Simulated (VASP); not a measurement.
# Single-point calculation of MgS (part 2 of 2)

Continued. System: MgS (2 atoms in the cell). Method: DFT, LDA, plane waves, PAW (VASP 6.6.1); cutoff 520 eV, 8×8×8 k-mesh, Fermi–Dirac smearing of 0.02 eV. The structure was built on a prototype by a generator. It belongs to a series of runs on one base structure; here: strained and displaced.

Geometry of the input (Å; fractional positions):
```
-0.0832  2.4948  2.6191
2.5883  -0.0673  2.6031
2.5309  2.4215  -0.0099
Mg 0.9766  0.0154  0.0602
S  0.5317  0.4765  0.4840
```

### Parts of OUTCAR, continued
```
  -0.25000000 -0.00000000  0.37500000       0.004
  -0.12500000 -0.00000000  0.37500000       0.004
  -0.00000000  0.12500000  0.37500000       0.004
   0.12500000  0.12500000  0.37500000       0.004
   0.25000000  0.12500000  0.37500000       0.004
   0.37500000  0.12500000  0.37500000       0.004
   0.50000000  0.12500000  0.37500000       0.004
  -0.37500000  0.12500000  0.37500000       0.004
  -0.25000000  0.12500000  0.37500000       0.004
  -0.12500000  0.12500000  0.37500000       0.004
  -0.00000000  0.25000000  0.37500000       0.004
   0.12500000  0.25000000  0.37500000       0.004
   0.25000000  0.25000000  0.37500000       0.004
   0.37500000  0.25000000  0.37500000       0.004
   0.50000000  0.25000000  0.37500000       0.004
  -0.37500000  0.25000000  0.37500000       0.004
  -0.25000000  0.25000000  0.37500000       0.004
  -0.12500000  0.25000000  0.37500000       0.004
  -0.00000000  0.37500000  0.37500000       0.004
   0.12500000  0.37500000  0.37500000       0.004
   0.25000000  0.37500000  0.37500000       0.004
   0.37500000  0.37500000  0.37500000       0.004
   0.50000000  0.37500000  0.37500000       0.004
  -0.37500000  0.37500000  0.37500000       0.004
  -0.25000000  0.37500000  0.37500000       0.004
  -0.12500000  0.37500000  0.37500000       0.004
  -0.00000000  0.50000000  0.37500000       0.004
   0.12500000  0.50000000  0.37500000       0.004
   0.25000000  0.50000000  0.37500000       0.004
   0.37500000  0.50000000  0.37500000       0.004
   0.50000000  0.50000000  0.37500000       0.004
  -0.37500000  0.50000000  0.37500000       0.004
  -0.25000000  0.50000000  0.37500000       0.004
  -0.12500000  0.50000000  0.37500000       0.004
  -0.00000000 -0.37500000  0.37500000       0.004
   0.12500000 -0.37500000  0.37500000       0.004
   0.25000000 -0.37500000  0.37500000       0.004
   0.37500000 -0.37500000  0.37500000       0.004
   0.50000000 -0.37500000  0.37500000       0.004
  -0.37500000 -0.37500000  0.37500000       0.004
  -0.25000000 -0.37500000  0.37500000       0.004
  -0.12500000 -0.37500000  0.37500000       0.004
  -0.00000000 -0.25000000  0.37500000       0.004
   0.12500000 -0.25000000  0.37500000       0.004
   0.25000000 -0.25000000  0.37500000       0.004
   0.37500000 -0.25000000  0.37500000       0.004
   0.50000000 -0.25000000  0.37500000       0.004
  -0.37500000 -0.25000000  0.37500000       0.004
  -0.25000000 -0.25000000  0.37500000       0.004
  -0.12500000 -0.25000000  0.37500000       0.004
  -0.00000000 -0.12500000  0.37500000       0.004
   0.12500000 -0.12500000  0.37500000       0.004
   0.25000000 -0.12500000  0.37500000       0.004
   0.37500000 -0.12500000  0.37500000       0.004
   0.50000000 -0.12500000  0.37500000       0.004
  -0.37500000 -0.12500000  0.37500000       0.004
  -0.25000000 -0.12500000  0.37500000       0.004
  -0.12500000 -0.12500000  0.37500000       0.004
  -0.00000000 -0.00000000  0.50000000       0.002
   0.12500000 -0.00000000  0.50000000       0.004
   0.25000000 -0.00000000  0.50000000       0.004
   0.37500000  0.00000000  0.50000000       0.004
   0.50000000  0.00000000  0.50000000       0.002
  -0.00000000  0.12500000  0.50000000       0.004
   0.12500000  0.12500000  0.50000000       0.004
   0.25000000  0.12500000  0.50000000       0.004
   0.37500000  0.12500000  0.50000000       0.004
   0.50000000  0.12500000  0.50000000       0.004
  -0.37500000  0.12500000  0.50000000       0.004
  -0.25000000  0.12500000  0.50000000       0.004
  -0.12500000  0.12500000  0.50000000       0.004
  -0.00000000  0.25000000  0.50000000       0.004
   0.12500000  0.25000000  0.50000000       0.004
   0.25000000  0.25000000  0.50000000       0.004
   0.37500000  0.25000000  0.50000000       0.004
   0.50000000  0.25000000  0.50000000       0.004
  -0.37500000  0.25000000  0.50000000       0.004
  -0.25000000  0.25000000  0.50000000       0.004
  -0.12500000  0.25000000  0.50000000       0.004
  -0.00000000  0.37500000  0.50000000       0.004
   0.12500000  0.37500000  0.50000000       0.004
   0.25000000  0.37500000  0.50000000       0.004
   0.37500000  0.37500000  0.50000000       0.004
   0.50000000  0.37500000  0.50000000       0.004
  -0.37500000  0.37500000  0.50000000       0.004
  -0.25000000  0.37500000  0.50000000       0.004
  -0.12500000  0.37500000  0.50000000       0.004
  -0.00000000  0.50000000  0.50000000       0.002
   0.12500000  0.50000000  0.50000000       0.004
   0.25000000  0.50000000  0.50000000       0.004
   0.37500000  0.50000000  0.50000000       0.004
   0.50000000  0.50000000  0.50000000       0.002

 E-fermi :   4.5070

 k-point     1 :       0.0000    0.0000    0.0000
  band No.  band energies     occupation
      1      -8.9601      2.00000
      2       3.5168      2.00000
      3       3.9866      2.00000
      4       4.1088      2.00000
      5       7.6346      0.00000
      6      11.3515      0.00000
      7      11.6089      0.00000
      8      12.4250      0.00000
      9      14.1273      0.00000
     10      14.7258      0.00000
     11      16.0632      0.00000

 k-point     2 :       0.1250    0.0000   -0.0000
  band No.  band energies     occupation
      1      -8.8080      2.00000
      2       2.5465      2.00000
      3       3.7793      2.00000
      4       4.0269      2.00000
      5       8.4916      0.00000
      6      11.1053      0.00000
      7      11.8329      0.00000
      8      12.6544      0.00000
      9      13.5152      0.00000
     10      14.2006      0.00000
     11      16.6996      0.00000

 k-point     3 :       0.2500    0.0000   -0.0000
  band No.  band energies     occupation
      1      -8.3954      2.00000
      2       0.7695      2.00000
      3       3.5337      2.00000
      4       3.8363      2.00000
      5       8.9538      0.00000
      6      11.5252      0.00000
      7      11.7859      0.00000
      8      12.4941      0.00000
      9      13.9727      0.00000
     10      14.7526      0.00000
     11      15.9904      0.00000

 k-point     4 :       0.3750    0.0000   -0.0000
  band No.  band energies     occupation
      1      -7.8887      2.00000
      2      -0.6974      2.00000
      3       3.3267      2.00000
      4       3.6698      2.00000
      5       8.6496      0.00000
      6      10.9778      0.00000
      7      11.6770      0.00000
      8      13.5629      0.00000
      9      15.5372      0.00000
     10      15.8260      0.00000
     11      16.7053      0.00000

 k-point     5 :       0.5000    0.0000   -0.0000
  band No.  band energies     occupation
      1      -7.6352      2.00000
      2      -1.2868      2.00000
      3       3.2476      2.00000
      4       3.6064      2.00000
      5       8.5025      0.00000
      6      10.7555      0.00000
      7      11.4753      0.00000
      8      14.0468      0.00000
      9      15.9978      0.00000
     10      17.5598      0.00000
     11      18.6352      0.00000

 [... the levels of 254 k-points are left out ...]

 k-point   260 :       0.5000    0.5000    0.5000
  band No.  band energies     occupation
      1      -7.4439      2.00000
      2      -1.0749      2.00000
      3       2.9600      2.00000
      4       3.2611      2.00000
      5       8.1006      0.00000
      6      10.4060      0.00000
      7      10.7898      0.00000
      8      13.8685      0.00000
      9      16.0916      0.00000
     10      17.9126      0.00000
     11      18.7423      0.00000

  Total        1.8507226      0.4937297     -0.6880315      0.5345650     -0.0276255      0.1410365
  in kB       87.5046924     23.3442147    -32.5310680     25.2749631     -1.3061710      6.6683966
  external PRESSURE =      26.1059464 kB  Pullay stress =       0.0000000 kB

 POSITION                                       TOTAL-FORCE (eV/Angst)
 -----------------------------------------------------------------------------------
      0.11097      2.58116      2.59730        -1.136235     -0.161911      0.061041
      2.41404      2.46642      2.62816         1.136235      0.161911     -0.061041
 -----------------------------------------------------------------------------------
    total drift:                                0.000248      0.000133     -0.000034

  FREE ENERGIE OF THE ION-ELECTRON SYSTEM (eV)
  ---------------------------------------------------
  free  energy   TOTEN  =        -9.4119818181 eV

  energy  without entropy=       -9.4119818181  energy(sigma->0) =       -9.41198182
```

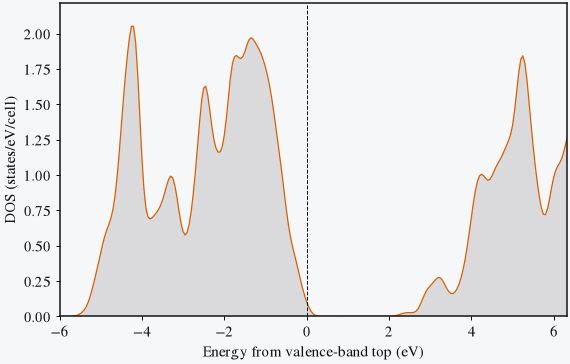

**Figure 1.** Density of states (the curve is built from the levels of the k mesh with Gaussians 0.3 eV wide, which also blur the band edges), with energies from the valence-band top. There is a gap of 2.32 eV on the k-point mesh. Small ripples come from the finite k-point mesh.

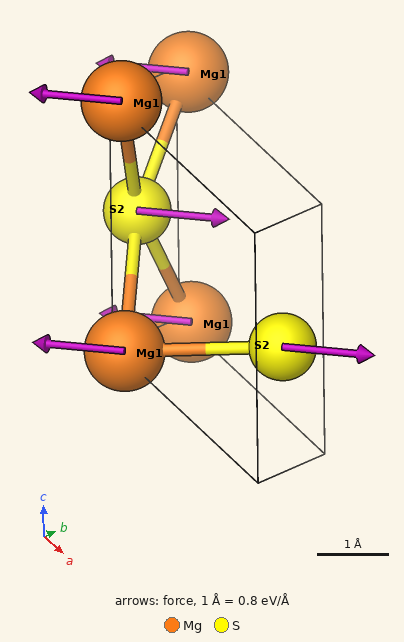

**Figure 2.** Forces on the atoms as pink arrows (ball-and-stick view of the reduced cell, seen slightly off an axis; atoms are numbered from 1 in the order of the input). The largest act on Mg1 (1.15 eV/Å); S2 (1.15 eV/Å). The geometry is not a stationary point of this energy.

The LDA single point behind this (2 atoms in its input) took 76 s on one MPI rank of Intel Xeon Platinum 8488C. Launch command: `mpirun -np 1 vasp_std`. The host was shared with other jobs.
